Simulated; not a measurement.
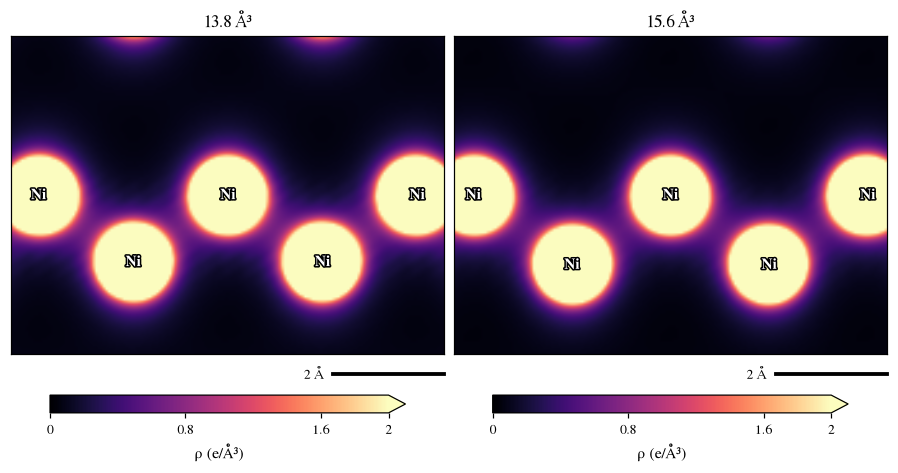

Ni. The valence pseudo-density of cells scaled evenly to different volumes (given per atom above each panel), on the (011̄) plane of each (indices in the axes of the cell below), at one length scale and on one colour scale.

A generated structure, not necessarily the stable one; computed without spin polarisation.

These are results of DFT, LDA (PW92), plane waves (420 eV) with PAW, scalar-relativistic, not measurements.

The largest cell:

```
CELL_PARAMETERS angstrom
0.00000 2.50063 2.50063
2.50063 0.00000 2.50063
2.50063 2.50063 0.00000
ATOMIC_POSITIONS crystal
Ni 0.12500 0.12500 0.12500
Ni 0.87500 0.87500 0.87500
```

| volume (Å³/atom) | Ni–Ni contact in the plane (Å) | ρ at its midpoint (e/Å³) | 
| --- | --- | --- |
| 13.83 | 2.079 | 0.692 | 
| 15.04 | 2.137 | ? | 
| 15.64 | 2.166 | 0.586 | 

> What values belong in the row with question marks?

Over the known rows ln ρ falls by 1.91 per Å of Ni–Ni distance (the line through the two), which gives 0.619 e/Å³ at 2.137 Å; the calculation gives 0.617 e/Å³.

Run times: 3 timed runs behind this (inputs of 2 atoms) took 1.1 to 2.2 s of wall time each, on 2 threads of Intel Xeon 6975P-C (Granite Rapids). Launch command: `dft run input.yaml --threads 2 --pin off --max-ram 5120MiB --backend cpu --events-out ev --progress --plain --runs-dir out`. The hosts were shared with other jobs. The program was a development build.
